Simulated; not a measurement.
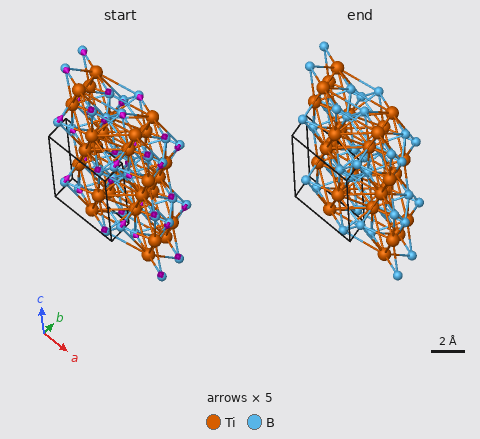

The structure of crystalline Ti3B4 (a generated structure, set up in I4/mmm) (coarse preliminary run) before (left) and after (right) a relaxation, at one scale. The purple arrows give the displacements (the part carried along by the change of the cell is left out), magnified 5 times.

The picture is a ball-and-stick view of the cell of the calculation, repeated 2 × 2 × 2 with one cell outlined, seen slightly off an axis.

All numbers below come from DFT PBE, scalar-relativistic, plane waves, PAW.

Input file:
```yaml
crystal:
  lattice:
    - [-2.51315215, 2.51315215, 2.82366982]
    - [2.51315215, -2.51315215, 2.82366982]
    - [2.51315215, 2.51315215, -2.82366982]
  atoms:
    - { symbol: Ti, position: [0.75, 0.25, 0.5] }
    - { symbol: Ti, position: [0.25, 0.75, 0.5] }
    - { symbol: Ti, position: [0.5, 0.5, 0.0] }
    - { symbol: B, position: [0.15410875, 0.15410875, 0.30821751] }
    - { symbol: B, position: [0.84589125, 0.84589125, 0.69178249] }
    - { symbol: B, position: [0.15410875, 0.84589125, 0.0] }
    - { symbol: B, position: [0.84589125, 0.15410875, 0.0] }
basis:
  ecutwfc: 420
kpoints:
  mp_grid: { grid: [6, 6, 6] }
hamiltonian:
  xc: pbe
scf:
  occupations: { method: gaussian, width: 0.1 }
  lower_state_search: "off"
output:
  forces: true
  stress: true
  eigenvalues: true
relax:
  adjacent_minimum: "off"
  f_tol: 0.04
  max_steps: 70
  cell: { stress_tol: 0.4 }
```

Command:
```bash
dft run input.yaml --threads 1 --pin off --max-ram 2560MiB --backend cpu --events-out ev --progress --plain --runs-dir out
```

Q: Summarise the run.

A: After 5 accepted moves (6 points after the start) the energy has fallen by 228 meV per atom. Largest force component: 3.8 eV/Å at the start, 0.0016 eV/Å at the end. Pressure: 12.88 GPa at the start and 0.05 GPa at the end. At 1 point the geometry stayed and the basis and grid were re-selected for the new cell (energy shift of 0.3 meV per atom at most each time). The largest moves relative to the cell, 0.12 Å, are those of B4, B5, B6 and B7. B7 goes along [−1 1 0]. Ti stays in place. The volume changes by +0.2 %, with a = b = c 4.539 → 4.529 Å (−0.2 %), α 112.8° → 109.9°, β 112.8° → 109.9°, γ 103.1° → 108.6°. Some distances before and after: B4–B5 2.191 → 2.501 Å, B4–B6 1.549 → 1.769 Å, Ti1–Ti2 2.824 → 2.644 Å, Ti3–B4 3.029 → 2.925 Å. The space group stays I4/mmm (No. 139). The run took 63 s on 1 thread of Intel(R) Xeon(R) Processor @ 2.50GHz (Skylake/Cascade Lake) (shared host), peak memory 0.4 GiB.
